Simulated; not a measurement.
# ZnSe: geometry relaxation

The run: geometry relaxation of ZnSe (slab, 2 atoms in the cell). Method and program: DFT PBE, scalar-relativistic, plane waves, PAW, no spin polarisation.

Figures and captions count atoms from 1; the log counts them from 0 in places.

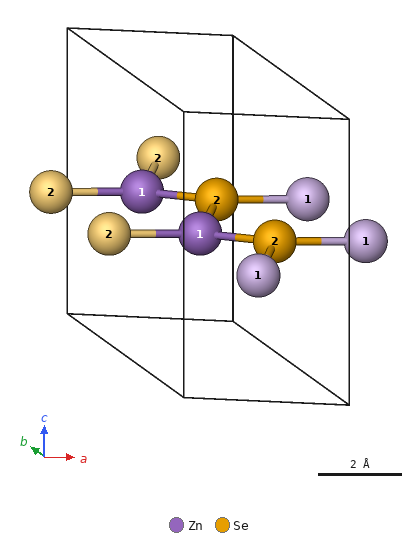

The structure as given in the input (ball-and-stick view of the 1 × 2 repeat of the cell, with the vacuum cut short, seen slightly off an axis; neighbours outside the cell are drawn fainter; atoms are numbered from 1 in the order of the input). An atom can appear more than once, as a periodic image. Near neighbours in the periodic cell (some may lie outside the picture): Zn has 3 Se at 2.37 Å; Se has 3 Zn at 2.37 Å.

### The input
```yaml
crystal:
  lattice:
    - [4.0891729198, -3.071e-07, 0.0]
    - [-2.0445861939, 3.5413277825, 0.0]
    - [0.0, 0.0, 24.80091196]
  atoms:
    - { symbol: Zn, position: [0.3333333333, 0.6666666667, 0.3685834035] }
    - { symbol: Se, position: [0.6666666667, 0.3333333333, 0.3773752939] }
  periodic: [true, true, false]
basis:
  ecutwfc: 420
kpoints:
  mp_grid: { grid: [12, 12, 1] }
hamiltonian:
  xc: pbe
scf:
  occupations: { method: gaussian, width: 0.02 }
output:
  forces: true
  stress: true
  eigenvalues: true
  write_density: true
  write_potential: true
  elf: true
  volumetric_format: npy
relax:
  adjacent_minimum: "off"
  f_tol: 0.005
  max_steps: 80
  cell: { stress_2d_tol: 0.02 }
```

Machine: 4 threads of Arm Neoverse V1, 24 GiB of memory available, shared host.

Launched with:
```bash
dft run input.yaml --threads 4 --pin off --max-ram 11264MiB --backend cpu --events-out ev --progress --plain --runs-dir out
```

### Log
```
Engine: dft, aarch64-unknown-linux-gnu
Pseudopotentials: kind: paw
Pseudopotential: Zn, paw, valence charge 12, recommended cutoff 420 eV (normal), Zn.paw
Pseudopotential: Se, paw, valence charge 16, recommended cutoff 420 eV (normal), Se.paw
Functional definition: PBE
  parameter kappa = 0.804
  parameter beta = 0.06672455060314922
  exchange = pbe_x(kappa = kappa, mu = beta*pi^2/3)
  correlation = pbe_c(beta = beta)
Crystal: 2 atoms, lattice volume = 359.145 Å³
Basis set: ecut = 420 eV, 7007 PW (Γ), exchange–correlation on 60×60×360 points (8 copies of the dense FFT grid, shifted against one another)
Bands: 18, of which v1, the nominal top of the filled ones, is band 14 counted from 1 (13 counted from 0)
Symmetry: 6 space group operations
Space group: P3m1 (ITA 156), of the structure as read, at distance tolerance 7.1e-5 Å
k-points: 19 of 144 (time reversal used)
Non-local potential: Zn, projectors of the file, l = 0: 2, l = 1: 2, l = 2: 3, l = 3: 1
Non-local potential: Se, projectors of the file, l = 0: 2, l = 1: 2, l = 2: 3, l = 3: 1
PAW form: soft (Blöchl's): semilocal exchange-correlation on the pseudo side does not see the compensation charge
PAW one-centre angular grid: Zn, 590 points (default); XC on 64 Gauss nodes
PAW one-centre angular grid: Se, 590 points (default); XC on 64 Gauss nodes
Initial density: superposition of atomic densities (neutral atoms: chi_scale 0, normalization atom), corrected by the library's trained network
Initial wavefunctions: pseudopotential atomic-orbital guess
Functional: x = pbe(κ = 0.804, μ = 0.2195149727645171), c = pbe(β = 0.06672455060314922)
SCF iter   1: F=—  HF=-8789.050949 eV  |F-HF|=—  |Δ(HF+E_count)|=         —  Δρ=1.03e-3  dr2=5.59e-3  ethr=1.77e-3  ⟨swp⟩=10.6  Hψ=2482  notcnv=0
preconditioner: auto → Resta (q_TF=auto, 1.783 Å⁻¹)  ε∞=1.6  [insulator: Δε(μ)=1.785 eV  Ē_g=10.867 eV  σ=0.020 eV  W_gap=1.00  n_scr=20 (ndim 8)  ℏωp=8.3 eV  f_vac=0.821  D(μ)=0.00/eV (n_scr^D=0)  ε∞_Penn≈1.6  vacuum switching on, ρ_ref=8.6e-3 e/Å³]
SCF iter   2: F=—  HF=-8789.051341 eV  |F-HF|=—  |Δ(HF+E_count)|=   3.93e-4  Δρ=4.65e-4  dr2=6.29e-4  ethr=2.00e-5  ⟨swp⟩=4.5  Hψ=969  notcnv=0
SCF iter   3: F=—  HF=-8789.051621 eV  |F-HF|=—  |Δ(HF+E_count)|=   2.79e-4  Δρ=2.49e-4  dr2=1.85e-4  ethr=2.25e-6  ⟨swp⟩=2.5  Hψ=619  notcnv=0
SCF iter   4: F=—  HF=-8789.051750 eV  |F-HF|=—  |Δ(HF+E_count)|=   1.29e-4  Δρ=7.34e-5  dr2=1.71e-5  ethr=6.59e-7  ⟨swp⟩=3.2  Hψ=686  notcnv=0
SCF iter   5: F=—  HF=-8789.051802 eV  |F-HF|=—  |Δ(HF+E_count)|=   5.26e-5  Δρ=2.11e-5  dr2=2.37e-6  ethr=6.10e-8  ⟨swp⟩=3.0  Hψ=759  notcnv=0
SCF iter   6: F=—  HF=-8789.051805 eV  |F-HF|=—  |Δ(HF+E_count)|=   2.47e-6  Δρ=6.11e-6  dr2=1.67e-7  ethr=8.48e-9  ⟨swp⟩=3.5  Hψ=828  notcnv=0
iter 7 did not close the SCF: its close was put off until two iterations running show no level that it waits for move by more than its bar (scf_convergence_deferred on its scf_iter line)
SCF iter   7: F=-8789.051805 eV  HF=-8789.051805 eV  |F-HF|=9.40e-8  |Δ(HF+E_count)|=   5.19e-7  Δρ=1.79e-6  dr2=1.75e-8  ethr=3.57e-10  ⟨swp⟩=17.5  Hψ=3163  notcnv=0
SCF iter   8: F=-8789.051805 eV  HF=-8789.051805 eV  |F-HF|=9.15e-9  |Δ(HF+E_count)|=   9.37e-8  Δρ=7.53e-7  dr2=2.94e-9  ethr=6.26e-11  ⟨swp⟩=10.4  Hψ=2681  notcnv=0
SCF 1 converged in 8 iterations: F = -8789.051805 eV  dr2 = 2.94e-9
  greatest PAW one-centre occupation: 1.000 electrons in one spin orbital (limit 2), on the Se atom at site 1 (counted from 0), in its partial waves of l = 2
relax step   1: F+E_penalty+E_count = -8789.05180541 eV  Δ(F+E_penalty+E_count) = +0.000e0 eV  max|allowed force component| = 1.614e-3 eV/Å  Δτ_max = 0.0000 Å  P = -0.003 N/m  Ω = 359.145 Å³  fix = [c, alpha, beta]  reactions: c -0.000 N/m  (8 SCF iters, dr2 threshold 1.00e-7 eV, accepted)
Initial density: handed on by an earlier stage of this run
Initial wavefunctions: pseudopotential atomic-orbital guess (no wavefunctions were taken with the density)
iter 1 solved again at ethr=6.56e-7 eV; its pass at ethr=3.10e-3 eV (dr2=1.84e-4 eV) is discarded
SCF iter   1: F=—  HF=-8789.051797 eV  |F-HF|=—  |Δ(HF+E_count)|=         —  Δρ=1.11e-6  dr2=4.22e-9  ethr=6.56e-7  ⟨swp⟩=4.9  Hψ=3739  notcnv=0
eigensolver tolerance schedule: the retry pair's looser diagonalisation over-reported the residual by 43564.44 of it (diagonalisation noise at an unbounded share of the residual, at the tolerance the schedule requests for it); recorded, not acted on — ethr = c·dr2/N_el stays at c = 1.0e-1
preconditioner: auto → Resta (q_TF=auto, 1.783 Å⁻¹)  ε∞=1.6  [insulator: Δε(μ)=1.814 eV  Ē_g=10.906 eV  σ=0.020 eV  W_gap=1.00  n_scr=20 (ndim 8)  ℏωp=8.3 eV  f_vac=0.820  D(μ)=0.00/eV (n_scr^D=0)  ε∞_Penn≈1.6  vacuum switching on, ρ_ref=8.6e-3 e/Å³]
SCF iter   2: F=—  HF=-8789.051805 eV  |F-HF|=—  |Δ(HF+E_count)|=   8.87e-6  Δρ=8.32e-7  dr2=1.86e-9  ethr=1.51e-11  ⟨swp⟩=5.4  Hψ=1177  notcnv=0
SCF iter   3: F=—  HF=-8789.051805 eV  |F-HF|=—  |Δ(HF+E_count)|=  6.35e-10  Δρ=3.15e-7  dr2=3.04e-10  ethr=6.63e-12  ⟨swp⟩=2.0  Hψ=494  notcnv=0
SCF iter   4: F=—  HF=-8789.051805 eV  |F-HF|=—  |Δ(HF+E_count)|=   2.26e-9  Δρ=1.58e-7  dr2=6.68e-11  ethr=1.09e-12  ⟨swp⟩=2.9  Hψ=656  notcnv=0
SCF iter   5: F=—  HF=-8789.051805 eV  |F-HF|=—  |Δ(HF+E_count)|=  6.09e-10  Δρ=5.19e-8  dr2=9.14e-12  ethr=1.00e-12  ⟨swp⟩=2.0  Hψ=479  notcnv=0
SCF iter   6: F=-8789.051805 eV  HF=-8789.051805 eV  |F-HF|=9.09e-12  |Δ(HF+E_count)|=  2.91e-11  Δρ=2.01e-8  dr2=2.64e-12  ethr=1.00e-12  ⟨swp⟩=10.8  Hψ=2218  notcnv=0
SCF 2 converged in 6 iterations: F = -8789.051805 eV  dr2 = 2.64e-12
relax step   2: F+E_penalty+E_count = -8789.05180541 eV  Δ(F+E_penalty+E_count) = -1.839e-9 eV  max|allowed force component| = 1.610e-3 eV/Å  Δτ_max = 0.0000 Å  P = -0.003 N/m  Ω = 359.145 Å³  fix = [c, alpha, beta]  reactions: c -0.000 N/m  stress off target by 2.60e-3 N/m on what of the cell is left free  SCF on the basis re-selected at this cell (its energy is not comparable with the rows above)  (6 SCF iters)
```

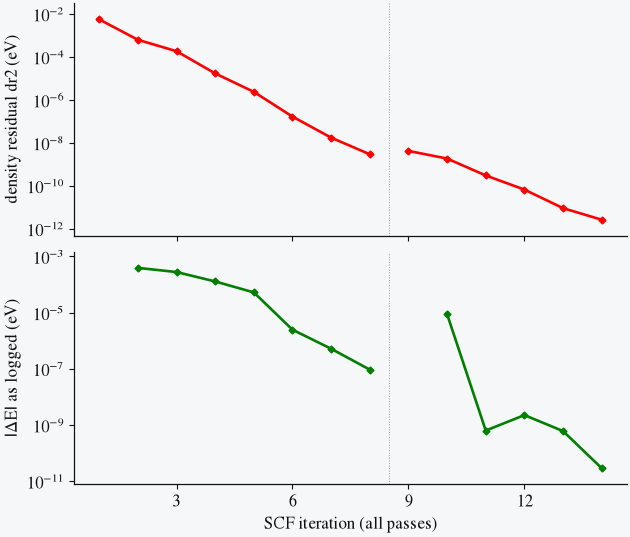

Convergence of the self-consistent field: density residual dr2 and size of the energy change against the SCF iteration. The dotted lines part the SCF passes of the relaxation: geometry steps, rejected trials and re-solves on a re-selected basis. The passes take 8 and 6 iterations.

```
basis re-selected at this cell: Δ(F+E_penalty+E_count) = -1.839e-9 eV, ΔP = +0.000 N/m vs the last step (what re-selecting the basis moved, of the pressure what is left beyond the Pulay correction that the steps carried, after the strain that the cell walked since its last selection, with what the two solves' SCF thresholds leave and, on support functions, any second-order correction that the steps lacked; it is no measure of the basis error at this ecutwfc). This SCF's stress stands 2.60e-3 N/m from its target on what of the cell is left free (relax.cell.stress_2d_tol is 2.00e-2 N/m) and its largest allowed force component is 1.61e-3 eV/Å (relax.f_tol is 5.00e-3 eV/Å): within both
SCF converged after 6 iterations
Free energy (F): -8789.051805 eV
Harris-Foulkes:  -8789.051805 eV  (|F-HF|=9.09e-12)
Internal energy: -8789.051805 eV  (E = F + TS)
E sigma→0 (E₀):  -8789.051805 eV
Fermi energy:    -5.047005 eV
--- Per-component energies (eV) ---
  E_band       = -721.402719
  E_kinetic    = 248.715524
  E_local      = -31796.928645  (includes V_loc(G=0)·N_el)
  E_nonlocal   = 18.136106
  E_hartree    = 15567.654180
  E_xc         = -240.475890
  E_vxc        = -148.794283  (∫ρ·V_xc dr)
  E_paw        = -3739.168743  (= ΣΔE_a)
  E_vpaw       = -177.838828  (= ΣTr[D̂ρ^β])
  E_aug_tail   = -0.000990  (compensation charges beyond the density's cutoff)
  E_ewald      = 11153.016653
  E_smearing   = -0.000000  (= −TS)
  E_closure    = 0.000000  (closes the sum)
  Σ components = -8789.051805   (vs F -8789.051805, Δ=0.00e0)
--- Forces (eV/Å), atoms counted from 1 ---
  atom   1  Zn     0.00000000    -0.00000000     0.00160948
  atom   2  Se    -0.00000000     0.00000000    -0.00160965
  max |Σ_I F_I| component: 1.75e-7 eV/Å
--- 2D stress c σ (N/m, compression-positive) ---
       -0.002600       0.000000       0.000000
        0.000000      -0.002600       0.000000
        0.000000       0.000000       0.000000
  P = ½ c Tr σ = -0.0026 N/m
--- Band table (eV; the first three rows and the last of 19) ---
  k-point 0: bands = ["-52.1791", "-52.1791", "-52.0745", "-52.0745", "-52.0458", "-18.1030", "-12.2324", "-12.2324", "-11.8041", "-11.8041", "-11.7318", "-7.3622", "-5.9549", "-5.9549", "-4.1401", "-0.8778 (-0.8789°)", "-0.1987", "0.2957"]
  k-point 1: bands = ["-52.1791", "-52.1791", "-52.0745", "-52.0745", "-52.0458", "-18.0690", "-12.2314", "-12.2177", "-11.8118", "-11.8047", "-11.7276", "-7.3120", "-6.5216", "-6.0673", "-3.5989", "-0.8023 (-0.8034°)", "-0.1441", "0.3558"]
  k-point 2: bands = ["-52.1791", "-52.1791", "-52.0745", "-52.0745", "-52.0457", "-17.9732", "-12.2240", "-12.1765", "-11.8312", "-11.8063", "-11.7172", "-7.5881", "-7.0545", "-6.3518", "-2.8071", "-0.6505 (-0.6511°)", "-0.0390", "0.4414"]
  k-point 18: bands = ["-52.1791", "-52.1791", "-52.0745", "-52.0745", "-52.0456", "-17.4551", "-12.0568", "-11.9456", "-11.8912", "-11.8323", "-11.5309", "-9.9493", "-8.6757", "-5.9540", "-1.6233", "0.4468", "1.1830", "2.3343"]
  ° read free of the cell's end (the report's vacuum.weakly_bound_levels)
--- Relaxed structure (1 steps of the walk, 1 accepted, 1 SCFs on fresh bases) ---
  F+E_penalty+E_count = -8789.05180541 eV   max|allowed force component| = 1.610e-3 eV/Å   (the final SCF, on the basis selected at the relaxed cell)
  cell:  # Å, volume = 359.1445 Å³
    - [4.089172919762942, -3.0712517192041393e-7, 0.0]
    - [-2.04458619390327, 3.541327782544679, 0.0]
    - [0.0, 0.0, 24.80091196]
  atoms:
    - { symbol: Zn, position: [0.33333333333333326, 0.6666666666666667, 0.36858340349999996] }
    - { symbol: Se, position: [0.6666666666666667, 0.33333333333333337, 0.3773752939] }
```

### Trajectory as extended XYZ (Å, eV, eV/Å), 2 frames, from step=1 to step=2
```
2
Lattice="4.0892 0.0000 0.0000 -2.0446 3.5413 0.0000 0.0000 0.0000 24.8009" Properties=species:S:1:pos:R:3:forces:R:3 step=1 energy=-8789.05180
Zn    0.0000    2.3609    9.1412    0.0000   0.0000   0.0016
Se    2.0446    1.1804    9.3593    0.0000   0.0000  -0.0016
2
Lattice="4.0892 0.0000 0.0000 -2.0446 3.5413 0.0000 0.0000 0.0000 24.8009" Properties=species:S:1:pos:R:3:forces:R:3 step=2 energy=-8789.05180
Zn    0.0000    2.3609    9.1412    0.0000   0.0000   0.0016
Se    2.0446    1.1804    9.3593    0.0000   0.0000  -0.0016
```

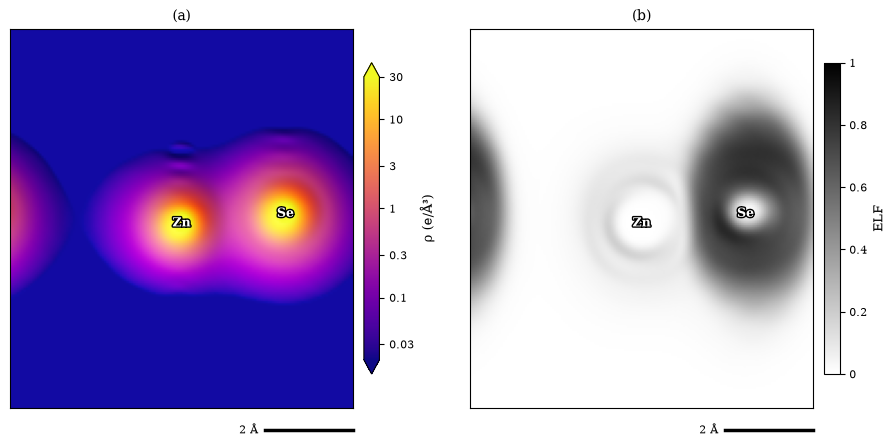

(a) valence charge density (pseudo); (b) electron localisation function on the (110) plane of the calculation cell, a cut from vacuum to vacuum. Zn–Se (2.37 Å): the density is about 0.53 e/Å³ at the midpoint; the ELF is about 0.60 at the midpoint. The density dies away to nearly zero in the vacuum. The fields are those of the smooth PAW valence density.

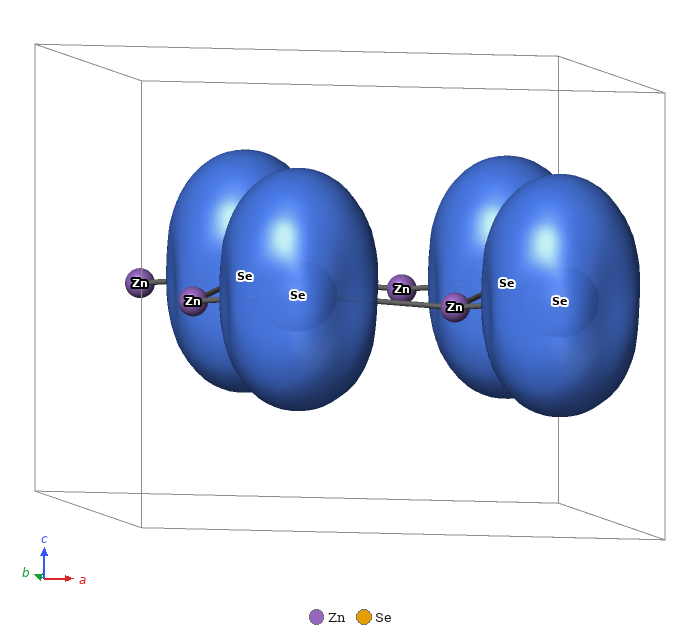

Isosurface of the ELF at 0.65 (blue), seen at an oblique angle. Core shells and regions of very low density are left out. Sticks mark near contacts. Along the contacts the grid gives the following. Zn–Se (2.37 Å): the ELF is about 0.60 at the midpoint.

### Results in brief

```tsv
quantity	value
outcome	converged
electrons treated	28
free energy	−8789.0518 eV
Fermi energy	−5.047 eV
gap on the k-point mesh	1.81 eV
final volume	359.14 Å³
largest force (length of the vector) at the end	0.002 eV/Å
wall time	9.8 s (CPU time 37 s)
peak memory	0.67 GiB
```
